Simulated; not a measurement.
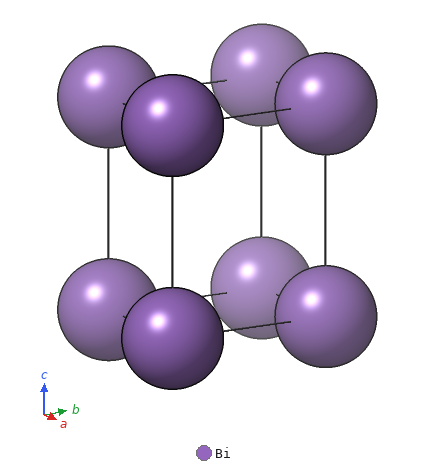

Drawn in the spheres-only manner and seen slightly off an axis. The lines enclose the conventional unit cell; boundary atoms appear with their images.

Bi, simple hexagonal, space group P6/mmm (No. 191), a = 3.434 Å, b = 3.434 Å, c = 3.304 Å, α = 90.00°, β = 90.00°, γ = 120.00°. It goes back to a random cell made by a generator, so it need not be a real form of the element. Earlier steps of the study may have refined or changed the cell and positions. It was the input of a calculation with the program.

This one geometry was computed with an electronic-structure code (DFT, plane waves, PAW) at three levels of theory: PBE, PBE with spin-orbit coupling and LDA.

> Which level gives the highest pressure at this volume, and what does that say about its equilibrium volume?

Highest: PBE with spin-orbit coupling (1.3 GPa), which points to the largest equilibrium volume. Lowest, with the smallest volume: LDA (-3.7 GPa). Levels within 0.5 GPa of each other can't be told apart.

> How does the band gap change with the level of theory?

All levels give a metal.

> Collect the results in a table.

| level | cutoff (eV) | k-mesh of the run's cell | gap (eV) | pressure (GPa) |
| --- | --- | --- | --- | --- |
| PBE | 420 | 18×18×16 | metal | 0.0 |
| PBE with spin-orbit coupling | 420 | 18×18×16 | metal | 1.3 |
| LDA | 420 | 18×18×16 | metal | -3.7 |

Gaps are taken on the k-mesh, the band path or extra points of each run.

Wall-clock times: PBE single point, 17 s; LDA single point, 17 s; PBE single point with spin-orbit coupling, 60 s. They ran on one thread of Arm Neoverse V2. Launch command: `dft run input.yaml --threads 1 --pin off --max-ram 2560MiB --backend cpu --events-out ev --progress --plain --runs-dir out`. The times give a sense of scale, and aren't a controlled comparison. The hosts were shared, so the times are rough. The program was a development build.
